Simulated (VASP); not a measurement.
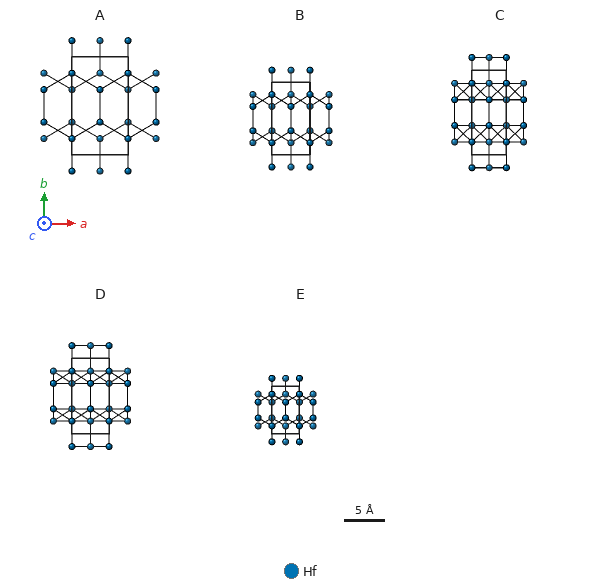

5 geometries from one relaxation of crystalline Hf (a generated structure, set up in Fmmm), in shuffled order. The picture is a ball-and-stick view of the conventional cell (4 times the calculation's cell), seen along the c axis. Lengths and directions refer to the drawn axes.

The run lets cell and atoms move.

These are results of Kohn-Sham DFT of a periodic cell, PBE, VASP PAW PBE potentials, recommended in VASP 6.6.1, not measurements. (plane-wave cutoff 600 eV; k-point mesh 6 × 6 × 6; occupations gaussian; smearing width 0.1 eV; no spin polarisation)

Question: Order the frames from highest to lowest energy.

Answer: E, A, D, B, C. They are steps 0, 1, 7, 8, 37, at +16.838 eV per cell of the calculation, +11.338 eV per cell of the calculation, +6.840 eV per cell of the calculation, +1.843 eV per cell of the calculation relative to the last. The largest moves relative to the cell, 0.15 Å, are those of Hf atoms. Cell: a 3.436 → 4.311 Å (+25.5 %), b 5.952 → 10.562 Å (+77.5 %), c 9.369 → 4.336 Å (−53.7 %). Volume +3.0 %. Among the contacts that change: Hf–Hf 3.436 → 5.704 Å, Hf–Hf 4.990 → 3.057 Å, Hf–Hf 4.788 → 2.989 Å, Hf–Hf 1.984 → 3.223 Å. New near contacts form: Hf–Hf (4.79 → 2.99 Å), Hf–Hf (4.99 → 3.06 Å). Bond angles that change, for instance: Hf–Hf–Hf 120.0° → 92.7°, Hf–Hf–Hf 120.0° → 133.7°. The space group stays Fmmm (No. 69). The energy falls by 16.838 eV per cell of the calculation in 37 geometry steps. Largest force component: 0.086 eV/Å at the start, 0.0091 eV/Å at the end. The pressure goes from 94.45 to −0.09 GPa. It ran on 1 thread of Intel(R) Xeon(R) 6975P-C (Granite Rapids) (shared host).

Run time: the PBE cell relaxation behind this (2 atoms in its input) took 17 min of wall time on one MPI rank of Intel Xeon 6975P-C (Granite Rapids). The command was `mpirun -np 1 vasp_std > vasp.out`. The machine was shared with other jobs.
